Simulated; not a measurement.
Band-structure calculation of BeSe

- system: BeSe (F-43m, 2 atoms in the cell)
- method: DFT, PBE, plane waves, PAW, no spin polarisation

The structure was built on a prototype by a generator. The geometry comes from this level: r2SCAN (a point of a series of strains). It belongs to a series of runs on one base structure; here: hydrostatic strain -1.0%. Figures and captions count atoms from 1; the log counts them from 0 in places.

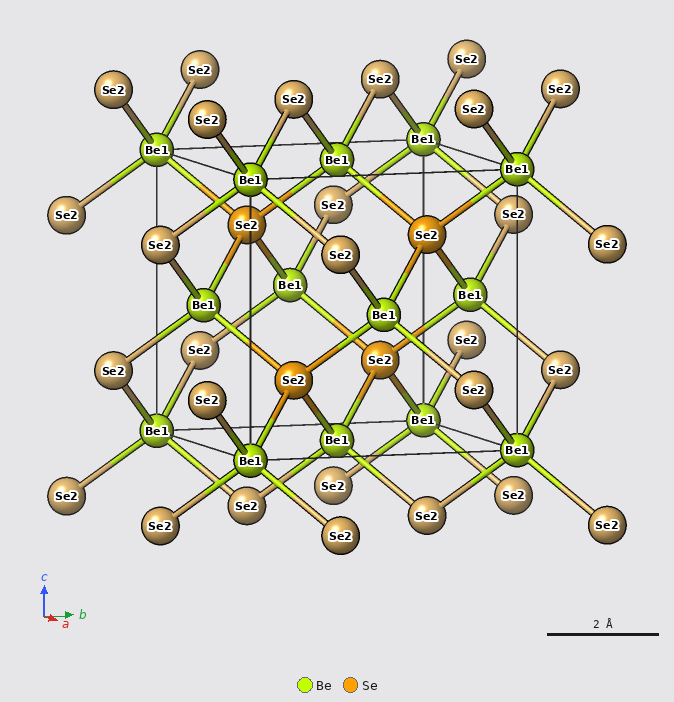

The structure as given in the input (ball-and-stick view of the cell 4 times as large as that of the calculation, set on its symmetry axes, seen slightly off an axis; neighbours outside the cell are drawn fainter; atoms are numbered from 1 in the order of the input). An atom can appear more than once, as a periodic image. Near neighbours in the periodic cell (some may lie outside the picture): Be has 4 Se at 2.21 Å; Se has 4 Be at 2.21 Å.

Results in brief

```csv
quantity,value
outcome,converged
space group (tolerance 0.01 Å),F-43m (216)
electrons treated,18
free energy,−5563.4244 eV
Fermi energy,8.530 eV
gap on the k-point mesh,2.59 eV
pressure,3.19 GPa
largest force (length of the vector),under 0.001 eV/Å
hardware,"2 threads of AMD EPYC (Zen 3), 1656 GiB of memory available, shared host"
wall time,0.83 s (CPU time 1.4 s)
peak memory,0.43 GiB
```

Input file
```yaml
crystal:
  lattice:
    - [0.0, 2.5552250208, 2.5552250208]
    - [2.5552250208, 0.0, 2.5552250208]
    - [2.5552250208, 2.5552250208, 0.0]
  atoms:
    - { symbol: Be, position: [0.0, 0.0, 0.0] }
    - { symbol: Se, position: [0.25, 0.25, 0.25] }
kpoints:
  mp_grid: { grid: [8, 8, 8] }
  band_path:
    path:
      - [0.0, 0.0, 0.0]
      - [-0.5, -0.5, 0.0]
      - [-0.375, -0.375, 0.25]
      - [-0.375, 0.0, 0.375]
      - [0.0, 0.0, 0.5]
      - [-0.5, -0.25, 0.25]
      - [0.0, 0.5, 0.5]
    npoints: 1
hamiltonian:
  xc: pbe
scf:
  occupations: { method: fermi_dirac, width: 0.02 }
  n_extra_bands: 4
output:
  forces: true
  stress: true
  eigenvalues: true
  write_density: true
  write_potential: true
  elf: true
  volumetric_format: npy
```

Launched with:
```bash
dft run input.yaml --threads 2 --pin off --max-ram 29491MiB --backend cpu --events-out ev --progress --plain --runs-dir out
```

Output
```
scf.n_extra_bands = 4 over 9 filled bands (N_el = 18.0): the run solves 13 bands
Engine: dft, x86_64-unknown-linux-gnu
Pseudopotentials: kind: paw
Pseudopotential: Be, paw, valence charge 2, recommended cutoff 420 eV (normal), Be.paw
Pseudopotential: Se, paw, valence charge 16, recommended cutoff 420 eV (normal), Se.paw
Functional definition: PBE
  parameter kappa = 0.804
  parameter beta = 0.06672455060314922
  exchange = pbe_x(kappa = kappa, mu = beta*pi^2/3)
  correlation = pbe_c(beta = beta)
Crystal: 2 atoms, lattice volume = 33.367 Å³
Basis set: ecut = 420 eV, 645 PW (Γ), exchange–correlation on 50×50×50 points (8 copies of the dense FFT grid, shifted against one another)
Bands: 13, of which v1, the nominal top of the filled ones, is band 9 counted from 1 (8 counted from 0)
Symmetry: 24 space group operations
Space group: F-43m (ITA 216), of the structure as read, at distance tolerance 3.2e-5 Å
k-points: 29 of 512 (time reversal used)
Non-local potential: Be, projectors of the file, l = 0: 2, l = 1: 2, l = 2: 1
Non-local potential: Se, projectors of the file, l = 0: 2, l = 1: 2, l = 2: 3, l = 3: 1
PAW form: soft (Blöchl's): semilocal exchange-correlation on the pseudo side does not see the compensation charge
PAW one-centre angular grid: Be, 110 points (default); XC on 64 Gauss nodes
PAW one-centre angular grid: Se, 590 points (default); XC on 64 Gauss nodes
Initial density: superposition of atomic densities (neutral atoms: chi_scale 0, normalization atom), corrected by the library's trained network
Initial wavefunctions: pseudopotential atomic-orbital guess
Functional: x = pbe(κ = 0.804, μ = 0.2195149727645171), c = pbe(β = 0.06672455060314922)
SCF iter   1: F=—  HF=-5563.424395 eV  |F-HF|=—  |Δ(HF+E_count)|=         —  Δρ=4.63e-4  dr2=3.44e-5  ethr=1.77e-3  ⟨swp⟩=6.3  Hψ=2321  notcnv=0
preconditioner: auto → none  [insulator: Δε(μ)=2.588 eV  Ē_g=12.266 eV  σ=0.020 eV  W_gap=1.00  n_scr=14 (ndim 8)  ℏωp=18.2 eV  f_vac=0.010  D(μ)=0.00/eV (n_scr^D=0)  ε∞_Penn≈3.2]
SCF iter   2: F=—  HF=-5563.424387 eV  |F-HF|=—  |Δ(HF+E_count)|=   7.68e-6  Δρ=3.67e-4  dr2=5.10e-5  ethr=1.91e-7  ⟨swp⟩=2.0  Hψ=881  notcnv=0
SCF iter   3: F=—  HF=-5563.424385 eV  |F-HF|=—  |Δ(HF+E_count)|=   1.57e-6  Δρ=1.26e-4  dr2=1.65e-6  ethr=1.91e-7  ⟨swp⟩=2.0  Hψ=636  notcnv=0
SCF iter   4: F=—  HF=-5563.424396 eV  |F-HF|=—  |Δ(HF+E_count)|=   1.09e-5  Δρ=6.10e-5  dr2=1.34e-6  ethr=9.17e-9  ⟨swp⟩=2.9  Hψ=638  notcnv=0
iter 5 did not close the SCF: its close was put off for the readings that it lacked (scf_convergence_deferred on its scf_iter line)
SCF iter   5: F=-5563.424396 eV  HF=-5563.424396 eV  |F-HF|=5.92e-8  |Δ(HF+E_count)|=   8.86e-8  Δρ=1.37e-5  dr2=6.92e-8  ethr=7.45e-9  ⟨swp⟩=3.0  Hψ=640  notcnv=0
SCF iter   6: F=-5563.424396 eV  HF=-5563.424396 eV  |F-HF|=3.91e-9  |Δ(HF+E_count)|=   1.11e-9  Δρ=3.13e-6  dr2=4.43e-9  ethr=3.85e-10  ⟨swp⟩=4.9  Hψ=1981  notcnv=0
SCF 1 converged in 6 iterations: F = -5563.424396 eV  dr2 = 4.43e-9
  greatest PAW one-centre occupation: 1.000 electrons in one spin orbital (limit 2), on the Se atom at site 1 (counted from 0), in its partial waves of l = 2
```

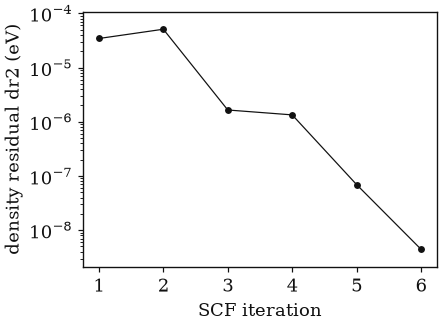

Convergence of the self-consistent field: density residual dr2 against the SCF iteration. The residual falls almost steadily, with no more than small rises.

```
NSCF: frozen V_eff on 7 k-points
SCF converged after 6 iterations
Free energy (F): -5563.424396 eV
Harris-Foulkes:  -5563.424396 eV  (|F-HF|=3.91e-9)
Internal energy: -5563.424396 eV  (E = F + TS)
E sigma→0 (E₀):  -5563.424396 eV
Fermi energy:    8.529997 eV
--- Per-component energies (eV) ---
  E_band       = -379.600158
  E_kinetic    = 139.926952
  E_local      = -2503.296277  (includes V_loc(G=0)·N_el)
  E_nonlocal   = -591.909446
  E_hartree    = 1238.328825
  E_xc         = -124.414485
  E_vxc        = -119.622830  (∫ρ·V_xc dr)
  E_paw        = -1970.320635  (= ΣΔE_a)
  E_vpaw       = 218.647422  (= ΣTr[D̂ρ^β])
  E_aug_tail   = -0.000556  (compensation charges beyond the density's cutoff)
  E_ewald      = -1751.738775
  E_smearing   = -0.000000  (= −TS)
  E_closure    = 0.000000  (closes the sum)
  Σ components = -5563.424396   (vs F -5563.424396, Δ=0.00e0)
--- Forces (eV/Å), atoms counted from 1 ---
  atom   1  Be     0.00000000    -0.00000000     0.00000000
  atom   2  Se    -0.00000000    -0.00000000     0.00000000
  max |Σ_I F_I| component: 3.19e-16 eV/Å
--- Stress (GPa, compression-positive) ---
        3.187431      -0.000000       0.000000
        0.000000       3.187431       0.000000
       -0.000000       0.000000       3.187431
  P = ⅓ Tr σ = 3.1874 GPa (31.874 kbar)
--- Band table (eV; the first three rows and the last of 29) ---
  k-point 0: bands = ["-39.4777", "-39.4777", "-39.4777", "-39.4712", "-39.4712", "-6.6943", "7.2350", "7.2350", "7.2350", "11.7484", "12.2544", "12.2544", "12.2544"]
  k-point 1: bands = ["-39.4776", "-39.4776", "-39.4776", "-39.4712", "-39.4712", "-6.5364", "5.9000", "7.0174", "7.0174", "11.8826", "12.6128", "12.6128", "13.4844"]
  k-point 2: bands = ["-39.4774", "-39.4773", "-39.4773", "-39.4711", "-39.4711", "-6.1059", "3.7677", "6.5917", "6.5917", "11.7878", "13.1689", "13.1689", "15.7128"]
  k-point 28: bands = ["-39.4770", "-39.4769", "-39.4759", "-39.4714", "-39.4707", "-4.7878", "2.7500", "3.3289", "3.8508", "13.4078", "14.4401", "14.6261", "15.3786"]
```

File rho_z.tsv
```
# z_ang	rho[e/angstrom^3]
# format = dft-planar-average/11
# lattice	0.000000000	2.555225021	2.555225021
# lattice	2.555225021	0.000000000	2.555225021
# lattice	2.555225021	2.555225021	0.000000000
# sites	2
# site	4	0.000000000	0.000000000	0.000000000
# site	34	1.277612510	1.277612510	1.277612510
0.000000	2.990723e-1
0.144545	3.904980e-1
0.289091	5.425663e-1
0.433636	7.952660e-1
0.578181	1.162544e0
0.722727	1.556626e0
0.867272	1.779356e0
1.011817	1.679598e0
1.156363	1.316965e0
1.300908	8.975017e-1
1.445454	5.760138e-1
1.589999	3.801794e-1
1.734544	2.723720e-1
1.879090	2.122950e-1
2.023635	1.742094e-1
2.168180	1.462133e-1
2.312726	1.260434e-1
2.457271	1.138599e-1
2.601816	1.086495e-1
2.746362	1.102349e-1
2.890907	1.189522e-1
3.035452	1.348958e-1
3.179998	1.595443e-1
3.324543	1.940737e-1
3.469089	2.388398e-1
```

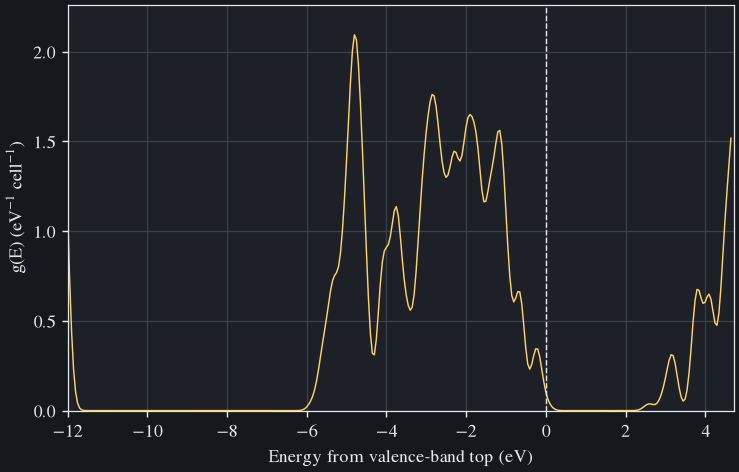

Density of states (the curve is built from the levels of the k mesh with Gaussians 0.3 eV wide, which also blur the band edges), with energies from the valence-band top. There is a gap of 2.59 eV on the k-point mesh. Small ripples come from the finite k-point mesh.

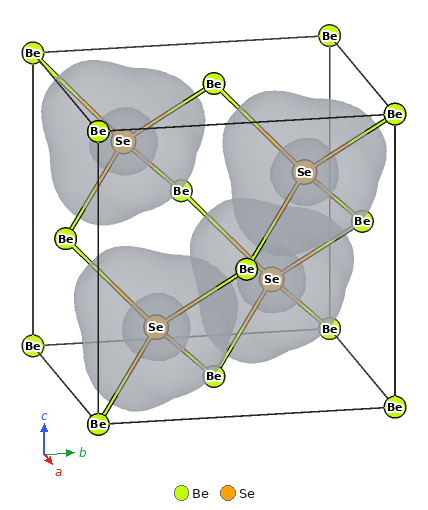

Isosurface of the ELF at 0.65 (grey), seen slightly off an axis. Core shells and regions of very low density are left out. Sticks mark near contacts. The outline is the cell set on symmetry axes. Along the contacts the grid gives the following. The fields are those of the smooth PAW valence density.

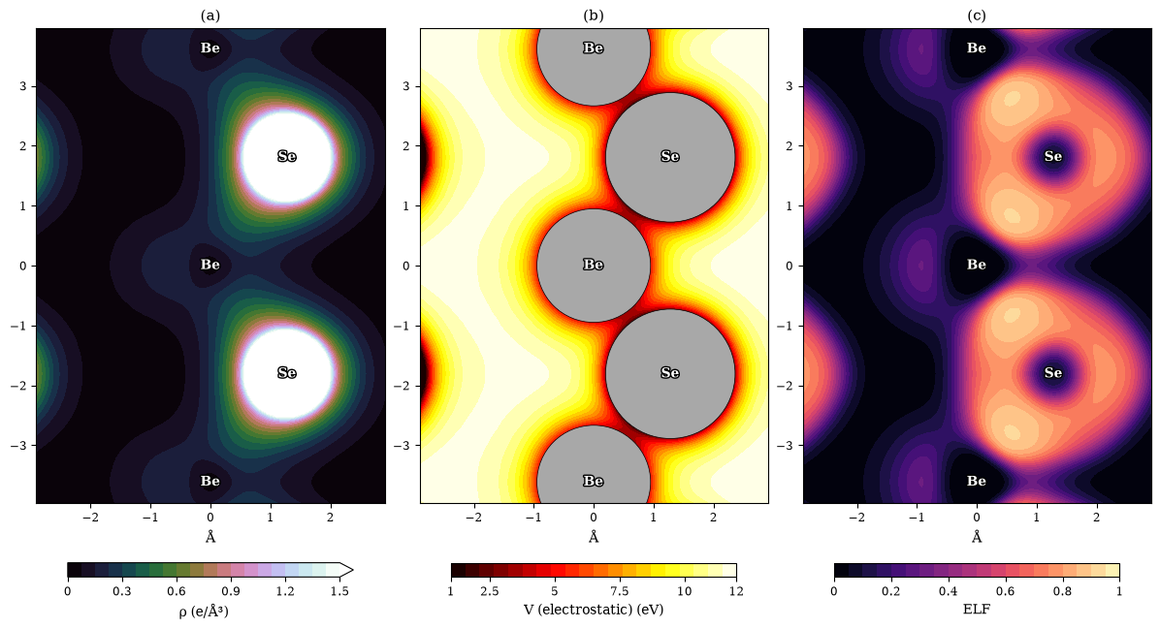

(a) valence electron density; (b) electrostatic potential (local pseudopotential plus Hartree) felt by an electron; (c) electron localisation function on the (101) plane of the conventional cell. Grey discs, where drawn, cover atomic cores. The section cuts through Be and Se sites. Away from the nuclei the density in this plane falls to 0.02 e/Å³ at its lowest. Outside the cores the potential energy rises away from the atoms and is highest about 2.2 Å from the nearest atoms; outside the discs it spans about 10 eV, and its zero is arbitrary.

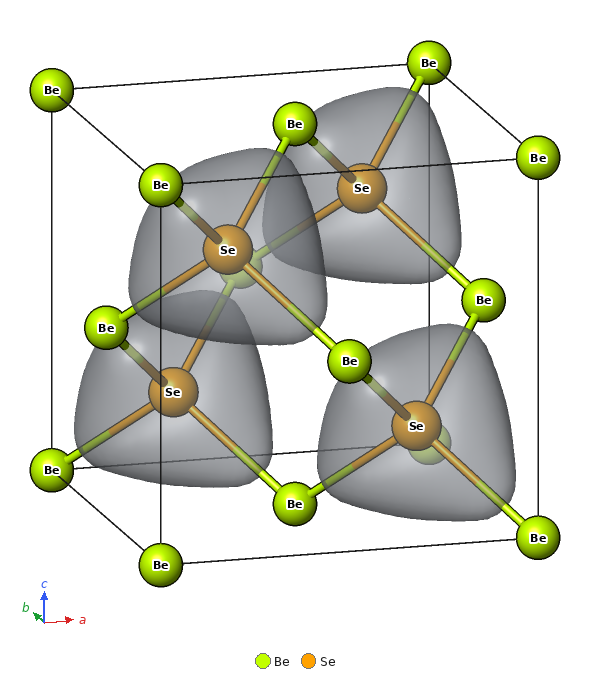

Isosurface of the valence charge density (pseudo) at 0.3 e/Å³ (grey), seen slightly off an axis. Sticks mark near contacts. The outline is the cell set on symmetry axes. At this value the density breaks into separate islands; it holds about 80 % of the electrons treated as valence. On the grid the lowest density along these lines, outside the cores, is 0.4 e/Å³ (Be–Se, 2.21 Å).
